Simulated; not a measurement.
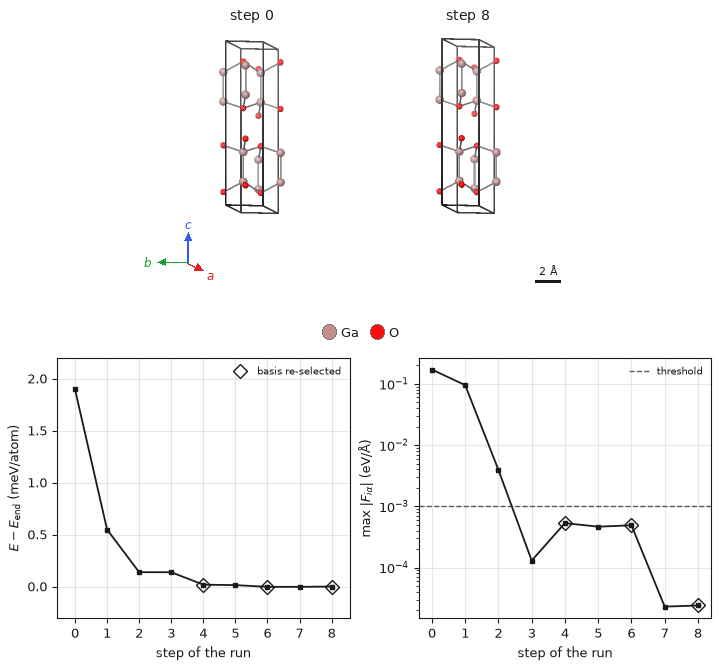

First and last geometry of a relaxation of solid GaO (a generated structure, set up in P6_3/mmc), with the history of the run. Style: ball-and-stick. Shown: the cell of the calculation, from a free direction.

Case: volume × 1.02, shape and atoms relaxed.

The calculation used DFT PBE, scalar-relativistic, plane waves, PAW.

Input
```yaml
crystal:
  lattice:
    - [3.125224123, 0.0, 0.0]
    - [-1.5626120615, 2.7065234831, 0.0]
    - [0.0, 0.0, 14.0067544783]
  atoms:
    - { symbol: Ga, position: [0.3333333333, 0.6666666667, 0.1599723233] }
    - { symbol: Ga, position: [0.6666666667, 0.3333333333, 0.6599723233] }
    - { symbol: Ga, position: [0.3333333333, 0.6666666667, 0.3400276767] }
    - { symbol: Ga, position: [0.6666666667, 0.3333333333, 0.8400276767] }
    - { symbol: O, position: [0.3333333333, 0.6666666667, 0.6076662279] }
    - { symbol: O, position: [0.6666666667, 0.3333333333, 0.1076662279] }
    - { symbol: O, position: [0.3333333333, 0.6666666667, 0.8923337721] }
    - { symbol: O, position: [0.6666666667, 0.3333333333, 0.3923337721] }
basis:
  ecutwfc: 420
kpoints:
  mp_grid: { grid: [12, 12, 2] }
hamiltonian:
  xc: pbe
scf:
  occupations: { method: fixed }
output:
  forces: true
  stress: true
  eigenvalues: true
  write_density: true
  write_potential: true
  elf: true
  volumetric_format: npy
relax:
  adjacent_minimum: "off"
  f_tol: 0.001
  max_steps: 60
  cell: { stress_tol: 0.01, fix: [volume] }
```

Command:
```bash
dft run input.yaml --threads 2 --pin off --max-ram 6144MiB --backend cpu --events-out ev --progress --plain --runs-dir out
```

Question: What do the curves and the structures tell?

Answer: It converged. The largest moves relative to the cell, 0.039 Å, are those of O5, O6, O7 and O8. O6 goes along +c. Largest moves by element: O 0.039 Å, Ga 0.025 Å. The drawn cell changes at constant volume: a = b 3.125 → 3.104 Å (−0.7 %), c 14.007 → 14.197 Å (+1.4 %). Near-neighbour distances that change, for instance: Ga1–Ga3 2.522 → 2.506 Å, Ga1–O6 1.947 → 1.935 Å. The space group stays P6_3/mmc (No. 194). After 5 accepted moves (8 points after the start) the energy has fallen by 1.9 meV per atom. The largest force component goes from 0.17 to under 0.0001 eV/Å. The pressure goes from −2.14 to −0.10 GPa. At 3 points the geometry stayed and the basis and grid were re-selected for the new cell (energy shift of 0.1 meV per atom at most each time). The run took 2.3 min on 2 threads of Intel(R) Xeon(R) Processor @ 2.50GHz (Skylake/Cascade Lake) (shared host), peak memory 0.52 GiB.

| step | E − E(0), meV/atom | largest force component, eV/Å | pressure, GPa | note |
| --- | --- | --- | --- | --- |
| 0 | 0.00 | 0.1711 | -2.14 |  |
| 1 | -1.35 | 0.0954 | -1.06 |  |
| 2 | -1.76 | 0.0039 | -0.18 |  |
| 3 | -1.76 | 0.0001 | -0.22 |  |
| 4 | -1.88 | 0.0005 | -0.21 | same geometry, new basis |
| 5 | -1.88 | 0.0005 | -0.11 |  |
| 6 | -1.90 | 0.0005 | -0.11 | same geometry, new basis |
| 7 | -1.90 | 0.0000 | -0.10 |  |
| 8 | -1.90 | 0.0000 | -0.10 | same geometry, new basis |

Limits of the set-up: without a dispersion correction the spacing of layers or molecules that only dispersion holds together is unreliable.
